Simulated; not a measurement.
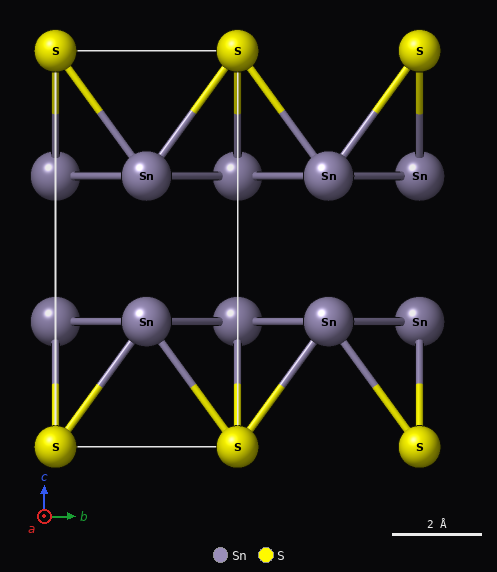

Crystalline Sn₄S (a generated structure, set up in P4/mmm) (coarse preliminary run), before the relaxation. A ball-and-stick model of the cell of the calculation, repeated 1 × 2 × 1 with one cell outlined, seen along the a axis.

Level of theory: DFT PBE, scalar-relativistic, plane waves, PAW.

The input:
```yaml
crystal:
  lattice:
    - [4.1192294, 0.0, 0.0]
    - [0.0, 4.1192294, 0.0]
    - [0.0, 0.0, 8.96274744]
  atoms:
    - { symbol: Sn, position: [0.0, 0.5, 0.31621409] }
    - { symbol: Sn, position: [0.5, 0.0, 0.31621409] }
    - { symbol: Sn, position: [0.0, 0.5, 0.68378591] }
    - { symbol: Sn, position: [0.5, 0.0, 0.68378591] }
    - { symbol: S, position: [0.0, 0.0, 0.0] }
basis:
  ecutwfc: 420
kpoints:
  mp_grid: { grid: [4, 4, 2] }
hamiltonian:
  xc: pbe
scf:
  occupations: { method: gaussian, width: 0.1 }
  lower_state_search: "off"
output:
  forces: true
  stress: true
  eigenvalues: true
relax:
  adjacent_minimum: "off"
  f_tol: 0.04
  max_steps: 70
  cell: { stress_tol: 0.4 }
```

Launched with:
```bash
dft run input.yaml --threads 1 --pin off --max-ram 2560MiB --backend cpu --events-out ev --progress --plain --runs-dir out
```

Where does the relaxation end?

The energy falls by 1.281 eV per cell of the calculation in 5 accepted moves (6 points after the start). Largest force component: 0.65 eV/Å at the start, 0.032 eV/Å at the end. The pressure goes from 0.23 to 0.13 GPa. At 1 point the geometry stayed and the basis and grid were re-selected for the new cell (energy shift of 0.4 meV per cell of the calculation at most each time). The largest moves relative to the cell, 0.20 Å, are those of Sn1, Sn2, Sn3 and Sn4. Sn1 goes along −c. S stays in place. The volume changes by −6.3 %, with a = b 4.119 → 4.367 Å (+6.0 %), c 8.963 → 7.471 Å (−16.6 %). Some distances before and after: Sn1–S5 3.503 → 3.073 Å, Sn1–Sn2 2.913 → 3.088 Å. The space group stays P4/mmm (No. 123). Cost: 33 s on 1 thread of Arm Neoverse V1 (shared host), peak memory 0.4 GiB.

Final geometry:

```xyz
5
Lattice="4.3669 0.0000 0.0000 0.0000 4.3669 0.0000 0.0000 0.0000 7.4710" Properties=species:S:1:pos:R:3 pbc="T T T"
Sn    0.0000    2.1835    2.1625
Sn    2.1835    0.0000    2.1625
Sn    0.0000    2.1835    5.3084
Sn    2.1835    0.0000    5.3084
S     0.0000    0.0000    0.0000
```

After the run, drawn alike:

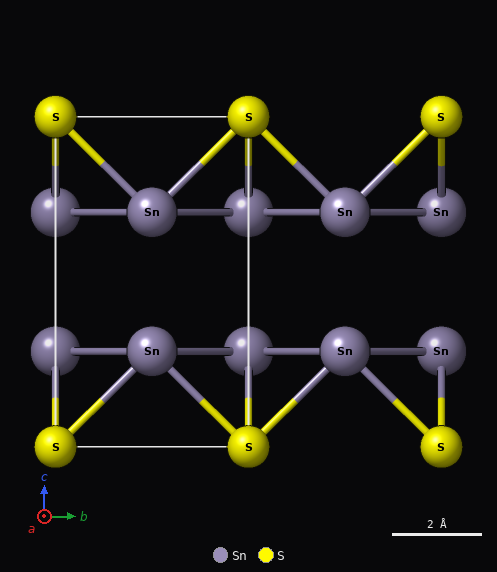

Limits of the set-up: the k-point mesh may be coarse for a cell with partly filled bands.
